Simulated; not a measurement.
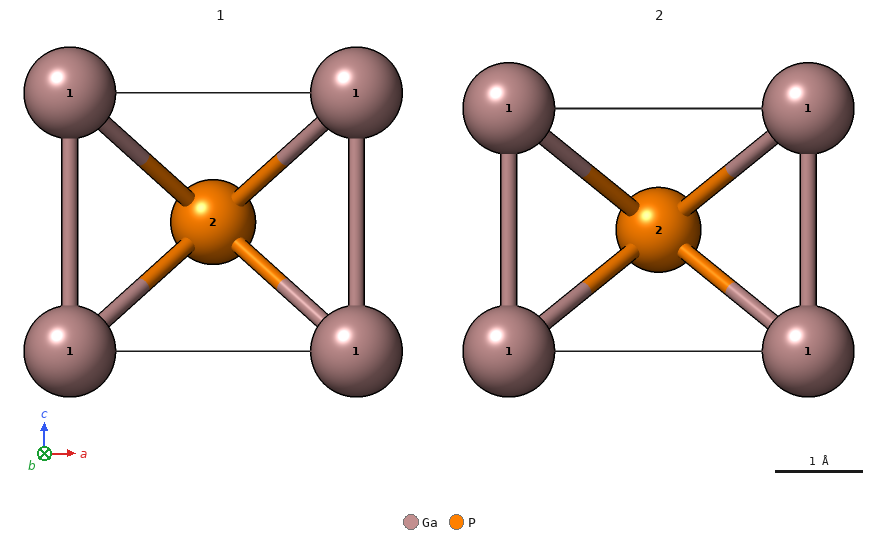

Two geometries of crystalline GaP (a generated structure, set up in P4/mmm), drawn at one scale. One is the start of a relaxation, the other its converged end. The picture is a ball-and-stick view of the cell of the calculation, seen along the b axis.

Method: Kohn-Sham DFT of a periodic cell, HSE03, built-in PAW. (plane-wave cutoff 420 eV; k-point mesh 4 × 4 × 5; occupations fermi-dirac; smearing width 0.05 eV; no spin polarisation; cell and atoms relaxed; force threshold 0.01 eV/Å; at most 40 steps)

Q: Which of the two is the end point?

A: Structure 1 is the relaxed one. The run lets cell and atoms move. The atoms keep their places relative to the cell (all moves are under 0.005 Å). The drawn cell changes as follows: a = b 3.457 → 3.310 Å (−4.2 %), c 2.803 → 2.982 Å (+6.4 %); the volume changes by −2.4 %. Among the contacts that change: Ga1–Ga1 2.803 → 2.982 Å, Ga1–P2 2.817 → 2.775 Å. The space group stays P4/mmm (No. 123). The energy falls by 0.185 eV per cell of the calculation in 8 accepted moves (10 points after the start). All forces vanish by symmetry, so only the cell relaxes. Pressure: −0.80 GPa at the start and 0.00 GPa at the end. The line search rejected the trial step at point 8 of the run, counted from 0. At 1 point the geometry stayed and the basis and grid were re-selected for the new cell (energy shift of 0.3 meV per cell of the calculation at most each time). Cost: 55 s on 1 × NVIDIA H100 80GB HBM3 with 2 threads of AMD EPYC 7R13 Processor (Zen 3), with other jobs on the host, peak memory 1.7 GiB.

Limits of the set-up: the k-point mesh may be coarse for a cell with partly filled bands.
